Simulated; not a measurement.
**Single-point calculation, with input and output: GeSe**

The run: single-point calculation of GeSe (2 atoms in the cell). Method and program: DFT HSE06, scalar-relativistic, plane waves, PAW, no spin polarisation (unnamed code).

The structure was built on a prototype by a generator; it need not be a known phase.

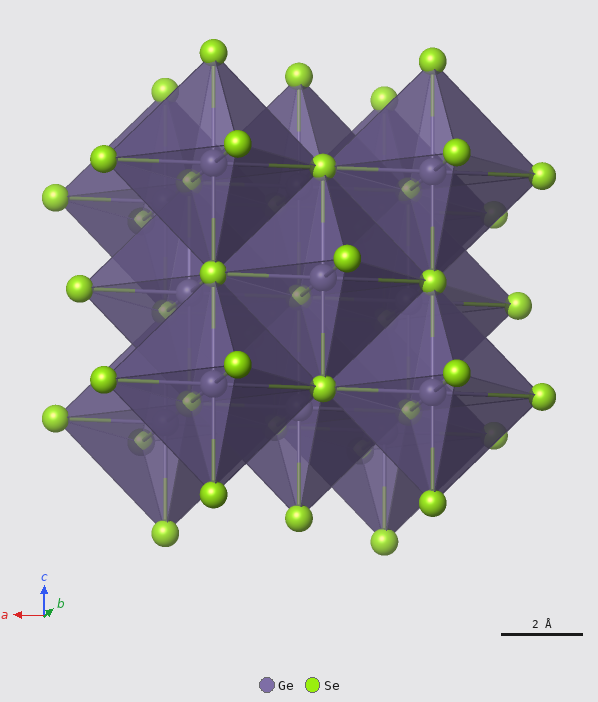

Fig. 1: The structure (polyhedral view of the cell 4 times as large as that of the calculation, set on its symmetry axes, seen at an oblique angle; polyhedra are completed across the faces of the cell).

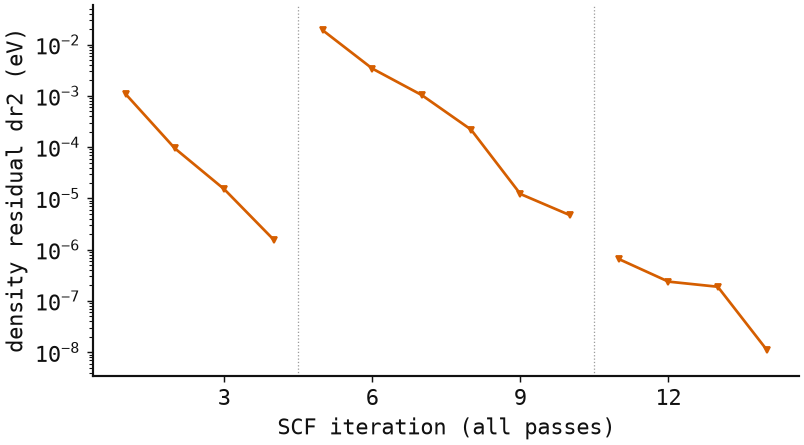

Fig. 2: Convergence of the self-consistent field: density residual dr2 against the SCF iteration. The run starts with a semilocal functional; after that each stretch between dotted lines is one SCF of the hybrid functional between two exact rebuilds of the exchange operator by the outer loop. Early passes are stopped at a loose threshold. The passes take 4, 6 and 4 iterations.

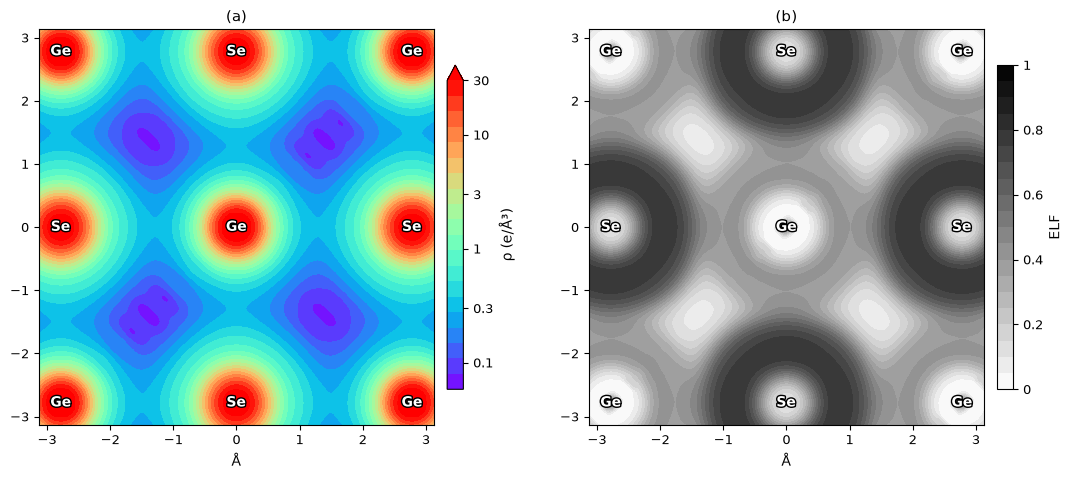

Fig. 3: (a) valence electron density; (b) electron localisation function on the (010) plane of the conventional cell. The plane passes through Ge and Se nuclei. Ge–Se (2.78 Å): the density is about 0.3 e/Å³ at the midpoint; the ELF peaks at about 0.80 in the valence shell of Se, 0.8 Å from its nucleus, and drops to about 0.40 between the two atoms. Away from the nuclei the density in this plane falls to 0.06 e/Å³ at its lowest. Core electrons are frozen (PAW), so the fields are smoothed inside the atomic spheres.

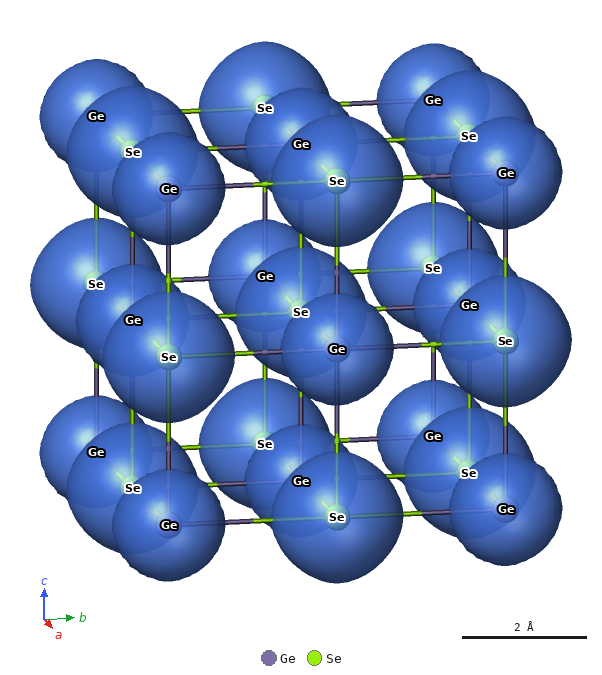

Fig. 4: Isosurface of the valence electron density at 0.5 e/Å³ (blue), seen slightly off an axis. Sticks mark near contacts. The outline is the cell set on symmetry axes. At this value the density breaks into separate islands; it holds about 80 % of the electrons treated as valence (semicore included). It is pinched off along the Ge–Se (2.78 Å) contacts. On the grid the lowest density along these lines, outside the cores, is 0.29 e/Å³ (Ge–Se, 2.78 Å).

The input that produced these results follows, with the program's output.

### The input
```yaml
crystal:
  lattice:
    - [0.0, 2.7805553223, 2.7805553223]
    - [2.7805553223, 0.0, 2.7805553223]
    - [2.7805553223, 2.7805553223, 0.0]
  atoms:
    - { symbol: Ge, position: [0.0, 0.0, 0.0] }
    - { symbol: Se, position: [0.5, 0.5, 0.5] }
basis:
  ecutwfc: 420
kpoints:
  mp_grid: { grid: [6, 6, 6] }
  band_path:
    path:
      - [0.0, 0.0, 0.0]
      - [0.5, 0.0, 0.5]
      - [0.625, 0.25, 0.625]
      - [0.375, 0.375, 0.75]
      - [0.5, 0.5, 0.5]
      - [0.5, 0.25, 0.75]
      - [-0.026042, -0.020752, 0.488851]
    npoints: 1
hamiltonian:
  xc: hse06
scf:
  occupations: { method: fixed }
  n_extra_bands: 4
output:
  eigenvalues: true
  write_density: true
  write_potential: true
  elf: true
  volumetric_format: npy
```

Command:
```bash
dft run input.yaml --threads 2 --pin off --max-ram 5120MiB --backend cpu --events-out ev --progress --plain --runs-dir out
```

### Log
```
scf.n_extra_bands = 4 over 15 filled bands (N_el = 30.0): the run solves 19 bands
Engine: dft, x86_64-unknown-linux-gnu
Pseudopotentials: kind: paw
Pseudopotential: Ge, paw, valence charge 14, recommended cutoff 420 eV (normal), Ge.paw
Pseudopotential: Se, paw, valence charge 16, recommended cutoff 420 eV (normal), Se.paw
Functional definition: HSE06
  parameter a = 0.25
  parameter omega = 0.11/bohr
  exchange = pbe_x - a*pbe_x_sr(omega) + a*exact_x_sr(omega)
  correlation = pbe_c
davidson cushion auto → on  (no smearing: the cushion is to keep the highest requested band from converging to the state above it; pin scf.eigensolver.cushion to override)
Crystal: 2 atoms, lattice volume = 42.996 Å³
Basis set: ecut = 420 eV, 869 PW (Γ)
Bands: 19, of which v1, the nominal top of the filled ones, is band 15 counted from 1 (14 counted from 0)
Symmetry: 48 space group operations
Space group: Fm-3m (ITA 225), of the structure as read, at distance tolerance 3.5e-5 Å
k-points: 16 of 216
Non-local potential: Ge, projectors of the file, l = 0: 2, l = 1: 2, l = 2: 3, l = 3: 1
Non-local potential: Se, projectors of the file, l = 0: 2, l = 1: 2, l = 2: 3, l = 3: 1
PAW form: soft (Blöchl's): semilocal exchange-correlation on the pseudo side does not see the compensation charge
PAW frozen core: Ge, regenerated for the run's functional, and the local potential with it (the file was generated under x = pbe(κ = 0.804, μ = 0.2195149727645171), c = pbe(β = 0.06672455060314922))
PAW frozen core: Se, regenerated for the run's functional, and the local potential with it (the file was generated under x = pbe(κ = 0.804, μ = 0.2195149727645171), c = pbe(β = 0.06672455060314922))
PAW one-centre angular grid: Ge, 590 points (default); XC on 64 Gauss nodes
PAW one-centre angular grid: Se, 590 points (default); XC on 64 Gauss nodes
Initial density: superposition of atomic densities (neutral atoms: chi_scale 0, normalization atom), corrected by the library's trained network
Initial wavefunctions: pseudopotential atomic-orbital guess
Functional: x = pbe(κ = 0.804, μ = 0.2195149727645171), c = pbe(β = 0.06672455060314922), warm-up for x = pbe(κ = 0.804, μ = 0.2195149727645171) + 0.25 (exact − pbe) at short range (hse, ω = 0.20786987370883472 Å⁻¹), c = pbe(β = 0.06672455060314922); HSE06 as pw.x's `hse` composes it (authors' and Libxc's form: `xc: wpbeh`)
SCF iter   1: F=—  HF=-9764.472080 eV  |F-HF|=—  |Δ(HF+E_count)|=         —  Δρ=1.43e-3  dr2=1.09e-3  ethr=1.77e-3  ⟨swp⟩=7.1  Hψ=1203  notcnv=0
preconditioner: auto → none  [insulator: Δε(μ)=0.237 eV  Ē_g=19.682 eV  n_scr=14 (ndim 8)  ℏωp=25.3 eV  f_vac=0.008]
iter 2 solved again at ethr=3.15e-7 eV; its pass at ethr=3.62e-6 eV (dr2=9.46e-5 eV) is discarded
SCF iter   2: F=—  HF=-9764.472173 eV  |F-HF|=—  |Δ(HF+E_count)|=   9.27e-5  Δρ=4.86e-4  dr2=9.44e-5  ethr=3.15e-7  ⟨swp⟩=2.4  Hψ=1651  notcnv=0
SCF iter   3: F=—  HF=-9764.472198 eV  |F-HF|=—  |Δ(HF+E_count)|=   2.58e-5  Δρ=2.59e-4  dr2=1.51e-5  ethr=3.15e-7  ⟨swp⟩=3.1  Hψ=880  notcnv=0
SCF iter   4: F=-9764.472232 eV  HF=-9764.472228 eV  |F-HF|=3.91e-6  |Δ(HF+E_count)|=   2.97e-5  Δρ=8.50e-5  dr2=1.57e-6  ethr=5.03e-8  ⟨swp⟩=3.0  Hψ=801  notcnv=0
SCF 1 stopped early in 4 iterations: F = -9764.472232 eV  dr2 = 1.57e-6
  greatest PAW one-centre occupation: 1.000 electrons in one spin orbital (limit 2), on the Se atom at site 1 (counted from 0), in its partial waves of l = 2
Initial density: handed on by an earlier stage of this run
Initial wavefunctions: those handed on with the density
Functional: x = pbe(κ = 0.804, μ = 0.2195149727645171) + 0.25 (exact − pbe) at short range (hse, ω = 0.20786987370883472 Å⁻¹), c = pbe(β = 0.06672455060314922); HSE06 as pw.x's `hse` composes it (authors' and Libxc's form: `xc: wpbeh`)
Exchange kernel: α = 0.2500, screened, ω = 0.2079 Å⁻¹, Wigner–Seitz truncation, v(0) = 1046.5507 eV·Å³, q-mesh 6×6×6, nearest image of the exchange supercell L = 23.59 Å, pair-density grid 15×15×15, without the augmentation charges, whose exchange is taken in its separable form by FFT convolution over the k-point mesh (sized by the pseudopotential files, 24×24×24 at the most), smooth part of the exact exchange by density-matrix convolution
Frozen-core exchange: fock
SCF iter   1: F=—  HF=-9766.645877 eV  |F-HF|=—  |Δ(HF+E_count)|=         —  Δρ=8.72e-3  dr2=1.89e-2  ethr=5.25e-8  ⟨swp⟩=6.8  Hψ=1649  notcnv=0
preconditioner: auto → none  [insulator: Δε(μ)=0.051 eV  Ē_g=11.634 eV  n_scr=14 (ndim 8)  ℏωp=17.9 eV  f_vac=0.007]
SCF iter   2: F=—  HF=-9766.628906 eV  |F-HF|=—  |Δ(HF+E_count)|=   1.70e-2  Δρ=2.79e-3  dr2=3.41e-3  ethr=5.25e-8  ⟨swp⟩=4.6  Hψ=1295  notcnv=0
SCF iter   3: F=—  HF=-9766.628467 eV  |F-HF|=—  |Δ(HF+E_count)|=   4.39e-4  Δρ=1.10e-3  dr2=1.04e-3  ethr=5.25e-8  ⟨swp⟩=4.0  Hψ=1167  notcnv=0
SCF iter   4: F=—  HF=-9766.635591 eV  |F-HF|=—  |Δ(HF+E_count)|=   7.12e-3  Δρ=9.06e-4  dr2=2.20e-4  ethr=5.25e-8  ⟨swp⟩=4.1  Hψ=1280  notcnv=0
SCF iter   5: F=—  HF=-9766.635444 eV  |F-HF|=—  |Δ(HF+E_count)|=   1.48e-4  Δρ=5.77e-5  dr2=1.22e-5  ethr=5.25e-8  ⟨swp⟩=4.0  Hψ=1037  notcnv=0
SCF iter   6: F=-9766.635520 eV  HF=-9766.635524 eV  |F-HF|=3.45e-6  |Δ(HF+E_count)|=   8.02e-5  Δρ=9.13e-5  dr2=4.73e-6  ethr=2.26e-9  ⟨swp⟩=4.0  Hψ=1158  notcnv=0
SCF 2 stopped early in 6 iterations: F = -9766.635520 eV  dr2 = 4.73e-6
hybrid outer 1: dexx = +7.899e-3 eV, tail = 7.27e-5 eV
Exchange kernel: α = 0.2500, screened, ω = 0.2079 Å⁻¹, Wigner–Seitz truncation, v(0) = 1046.5507 eV·Å³, q-mesh 6×6×6, nearest image of the exchange supercell L = 23.59 Å, pair-density grid 15×15×15, without the augmentation charges, whose exchange is taken in its separable form by FFT convolution over the k-point mesh (sized by the pseudopotential files, 24×24×24 at the most), smooth part of the exact exchange by density-matrix convolution
Frozen-core exchange: fock
SCF iter   1: F=—  HF=-9766.635561 eV  |F-HF|=—  |Δ(HF+E_count)|=         —  Δρ=5.86e-5  dr2=6.53e-7  ethr=1.21e-6  ⟨swp⟩=2.2  Hψ=675  notcnv=0
preconditioner: auto → none  [insulator: Δε(μ)=0.028 eV  Ē_g=11.620 eV  n_scr=14 (ndim 8)  ℏωp=17.9 eV  f_vac=0.006]
SCF iter   2: F=—  HF=-9766.635562 eV  |F-HF|=—  |Δ(HF+E_count)|=   5.98e-7  Δρ=2.12e-5  dr2=2.38e-7  ethr=1.60e-9  ⟨swp⟩=4.0  Hψ=1211  notcnv=0
SCF iter   3: F=—  HF=-9766.635563 eV  |F-HF|=—  |Δ(HF+E_count)|=   6.63e-7  Δρ=2.09e-5  dr2=1.89e-7  ethr=2.51e-10  ⟨swp⟩=3.8  Hψ=990  notcnv=0
iter 4 solved again at ethr=2.48e-11 eV; its pass at ethr=2.51e-10 eV (dr2=7.43e-9 eV) is discarded
SCF iter   4: F=-9766.635563 eV  HF=-9766.635563 eV  |F-HF|=6.00e-9  |Δ(HF+E_count)|=   5.38e-8  Δρ=5.55e-6  dr2=1.09e-8  ethr=2.48e-11  ⟨swp⟩=2.0  Hψ=1558  notcnv=0
SCF 3 converged in 4 iterations: F = -9766.635563 eV  dr2 = 1.09e-8
hybrid outer 2: dexx = +7.466e-7 eV, tail = 5.44e-8 eV, Δε = 2.36e-3 eV (about 1.08e-4 eV left of the loop's levels)
NSCF: frozen V_eff on 7 k-points
hybrid SCF converged: 2 outer / 10 inner (+4 warm-up), last move |dexx| = 7.47e-7 eV, tail = 5.44e-8 eV
Stability not checked: this state was not tested for a lower state beside it, because the functional holds exact exchange (a hybrid, or Hartree-Fock), whose exchange loop this test does not read (fock_operator; see scf.lower_state_search)
Free energy (F): -9766.635563 eV
Frozen-core exchange: fock
Harris-Foulkes:  -9766.635563 eV  (|F-HF|=6.00e-9)
Internal energy: -9766.635563 eV  (E = F + TS)
E sigma→0 (E₀):  -9766.635563 eV
Fermi energy:    10.318729 eV
--- Per-component energies (eV) ---
  E_band       = -579.338235
  E_kinetic    = 226.162249
  E_local      = -4488.298743  (includes V_loc(G=0)·N_el)
  E_nonlocal   = -182.182757
  E_hartree    = 2099.552573
  E_xc         = -144.804498
  E_vxc        = -130.745309  (∫ρ·V_xc dr)
  E_exx        = -122.306545  (= α·E_x^exact, valence–valence)
  E_paw        = -3838.234518  (= ΣΔE_a)
  E_vpaw       = 41.234270  (= ΣTr[D̂ρ^β])
  E_aug_tail   = -0.000323  (compensation charges beyond the density's cutoff)
  E_ewald      = -3315.086647
  E_core_change = -1.436353  (= ΣΔE_core)
  E_smearing   = -0.000000  (= −TS)
  E_closure    = -0.000000  (closes the sum)
  Σ components = -9766.635563   (vs F -9766.635563, Δ=0.00e0)
--- Band table (eV; the first three rows and the last of 16) ---
  k-point 0: bands = ["-42.2133", "-42.2133", "-42.2084", "-42.2084", "-42.2084", "-18.6226", "-18.6226", "-18.6101", "-18.6101", "-18.6101", "-6.8495", "4.2653", "7.1846", "7.1846", "7.1846", "14.8972", "14.8972", "14.8972", "16.4675"]
  k-point 1: bands = ["-42.2133", "-42.2133", "-42.2083", "-42.2083", "-42.2083", "-18.6233", "-18.6233", "-18.6099", "-18.6091", "-18.6091", "-6.5332", "2.6587", "7.2061", "7.2061", "8.2620", "13.4027", "13.4027", "13.5165", "16.6110"]
  k-point 2: bands = ["-42.2133", "-42.2133", "-42.2083", "-42.2082", "-42.2082", "-18.6250", "-18.6250", "-18.6094", "-18.6069", "-18.6069", "-5.7061", "0.3361", "7.3230", "7.3230", "9.3783", "11.6107", "11.6107", "11.6780", "18.0499"]
  k-point 15: bands = ["-42.2134", "-42.2132", "-42.2083", "-42.2081", "-42.2079", "-18.6319", "-18.6217", "-18.6104", "-18.6054", "-18.6028", "-4.5986", "0.8357", "2.9686", "4.1886", "7.5660", "13.0604", "14.7568", "17.2603", "17.3494"]
```

### Summary

- outcome: converged
- space group (tolerance 0.01 Å): Fm-3m (225)
- electrons treated: 30
- free energy: −9766.6356 eV
- Fermi energy: 10.319 eV
- gap on the k-point mesh: 0.03 eV
- gap on the band path: 0.03 eV
- hardware: 2 threads of Intel Xeon (Sapphire Rapids), 16 GiB of memory available, shared host
- wall time: 55 s (CPU time 1.7 min)
- peak memory: 1.6 GiB
